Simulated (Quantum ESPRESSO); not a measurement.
# Energy of MnO along an even scaling of the cell

System: MnO (P-6m2, 2 atoms in the cell).
Method: Kohn-Sham DFT of a periodic cell, PBE, SSSP 1.3 efficiency PBE, spin-polarised (Quantum ESPRESSO 7.5).

The 7 runs differ only in the geometry, by an even scaling of the cell at fixed fractional positions. The structure was built on a prototype by a generator; it need not be a known phase.

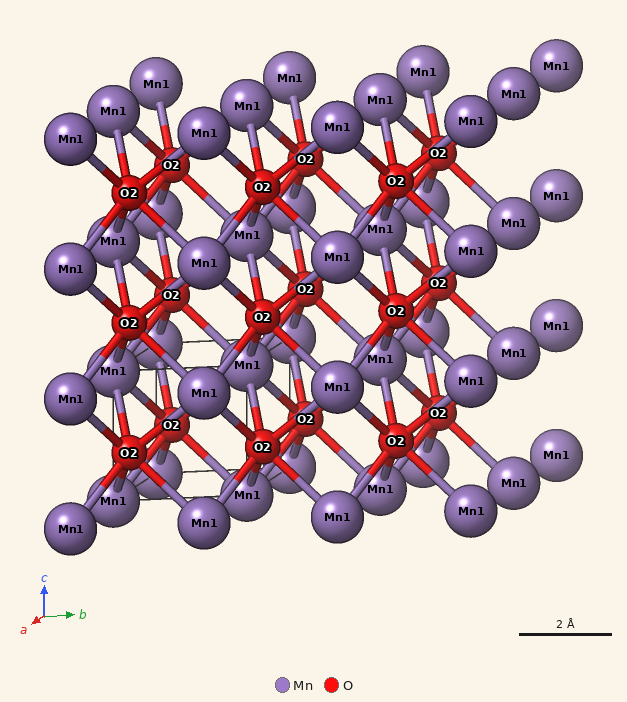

Figure 1. The structure of run 4 (ball-and-stick view of the cell of the calculation, repeated 2 × 3 × 3, seen slightly off an axis; atoms are numbered from 1 in the order of the input).

**Input file of run 4**
```
&CONTROL
  calculation = 'scf'
  prefix = 'pwscf'
  outdir = './tmp'
  pseudo_dir = './pseudo'
  tprnfor = .true.
  tstress = .true.
  disk_io = 'low'
/
&SYSTEM
  ibrav = 0
  celldm(1) = 8
  nat = 2
  ntyp = 2
  ecutwfc = 65
  ecutrho = 780
  nbnd = 20
  occupations = 'smearing'
  smearing = 'fd'
  degauss = 0.00367493
  nspin = 2
  starting_magnetization(1) = 0.2667
  starting_magnetization(2) = 0
/
&ELECTRONS
  conv_thr = 4d-10
  electron_maxstep = 120
  mixing_beta = 0.3
/
ATOMIC_SPECIES
Mn    54.9380 mn_pbe_v1.5.uspp.F.UPF
O     15.9990 O.pbe-n-kjpaw_psl.0.1.UPF
CELL_PARAMETERS alat
  0.7014393876044   0.0000000000000   0.0000000000000
 -0.3507196949833   0.6074643278789   0.0000000000000
  0.0000000000000   0.0000000000000   0.6845700906731
ATOMIC_POSITIONS crystal
Mn     0.0000000000    0.0000000000    0.0000000000
O      0.6666666667    0.3333333333    0.5000000000
K_POINTS automatic
10 10 9 0 0 0
```

**File pp_density.in of run 4**
```
&INPUTPP
  prefix = 'pwscf'
  outdir = './tmp'
  filplot = 'density.dat'
  plot_num = 0
/
&PLOT
  nfile = 1
  filepp(1) = 'density.dat'
  iflag = 3
  output_format = 6
  fileout = 'density.cube'
/
```

**File pp_potential.in of run 4**
```
&INPUTPP
  prefix = 'pwscf'
  outdir = './tmp'
  filplot = 'potential.dat'
  plot_num = 11
/
&PLOT
  nfile = 1
  filepp(1) = 'potential.dat'
  iflag = 3
  output_format = 6
  fileout = 'potential.cube'
/
```

**File pp_spin.in of run 4**
```
&INPUTPP
  prefix = 'pwscf'
  outdir = './tmp'
  filplot = 'spin.dat'
  plot_num = 6
/
&PLOT
  nfile = 1
  filepp(1) = 'spin.dat'
  iflag = 3
  output_format = 6
  fileout = 'spin.cube'
/
```

Command:
```bash
OMP_NUM_THREADS=1 pw.x -in pw.in > pw.out
OMP_NUM_THREADS=1 pp.x -in pp_density.in > pp_density.out
OMP_NUM_THREADS=1 pp.x -in pp_potential.in > pp_potential.out
OMP_NUM_THREADS=1 pp.x -in pp_spin.in > pp_spin.out
```

Lattice vectors (Å) and fractional positions of run 4:
```
   2.969486    0.000000    0.000000
  -1.484743    2.571650    0.000000
   0.000000    0.000000    2.898071
Mn  0.000000  0.000000  0.000000
O   0.666667  0.333333  0.500000
```

Run 6 has the same physical settings and fractional positions; its lattice vectors (Å) are:
```
   3.008563    0.000000    0.000000
  -1.504281    2.605492    0.000000
   0.000000    0.000000    2.936208
```

**Results, with one run withheld**

```tsv
run	volume per atom (Å³)	free energy per atom, from the lowest run given (meV)	pressure (GPa)
1	10.402	8.34	4.57
2	10.623	2.90	2.64
3	10.844	0.15	0.69
4	11.066	0.00	−1.07
5	11.287	2.12	−2.62
6	11.508	?	?
7	11.729	13.27	−6.20
```

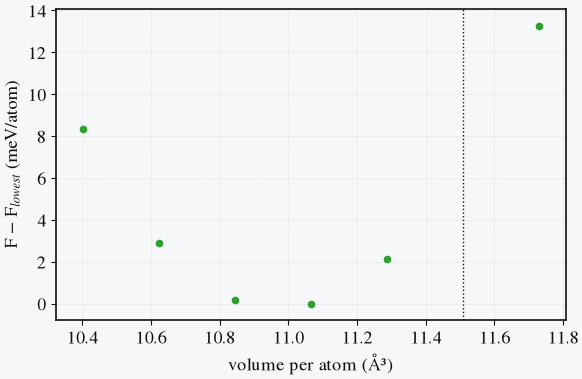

Figure 2. Free energy per atom of the runs given; the dotted line marks run 6.

Fit the runs given and predict run 6.

A cubic polynomial in V^(−2/3) (the Birch–Murnaghan form), fitted to the 6 runs given, misses them by at most 0.05 meV per atom. With x = V^(−2/3) − 0.20246 Å⁻², it reads F = −0.26256 − 15.982 x + 1.6649e+05 x² − 9.7289e+05 x³ (meV per atom). At run 6 it gives 6.63 meV per atom, and the run itself gives 6.45. The slope of the fit gives a pressure −dF/dV of −4.04 GPa there, and the run prints −4.31 GPa. The two needn't agree exactly: the fit is approximate, and the printed stress is taken on a finite basis. The fit has its minimum at 10.973 Å³ per atom, where V d²F/dV² gives 88.5 GPa. Cell shape and fractional positions are held, so this is the stiffness under even scaling; the relaxed bulk modulus wasn't computed.

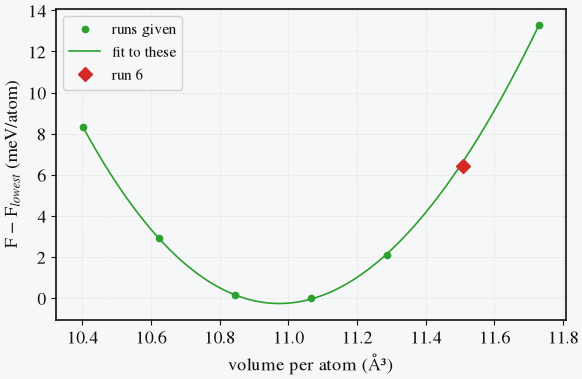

Figure 3. The fit and the withheld run.

**Some lines of the output (run 6)**
```
[...]
     total energy              =    -252.87833702 Ry
     total energy              =    -252.87908190 Ry
     total energy              =    -252.87918563 Ry
     total energy              =    -252.87929617 Ry
     total energy              =    -252.87929945 Ry
     total energy              =    -252.87930149 Ry
     total energy              =    -252.87930181 Ry
     total energy              =    -252.87930190 Ry
     total energy              =    -252.87930191 Ry
     the Fermi energy is    12.1671 ev
!    total energy              =    -252.87930192 Ry
     The total energy is F=E-TS. E is the sum of the following terms:
     Computing stress (Cartesian axis) and pressure
          total   stress  (Ry/bohr**3)                   (kbar)     P=      -43.10
```

Notes on the run: negative rho.

Cost: 7 timed runs behind this (PBE single point; inputs of 2 atoms) took 2.2 to 2.5 min of wall time each (median 2.3 min), on one thread of AMD EPYC (Zen 3). The hosts were shared, so the times are rough.
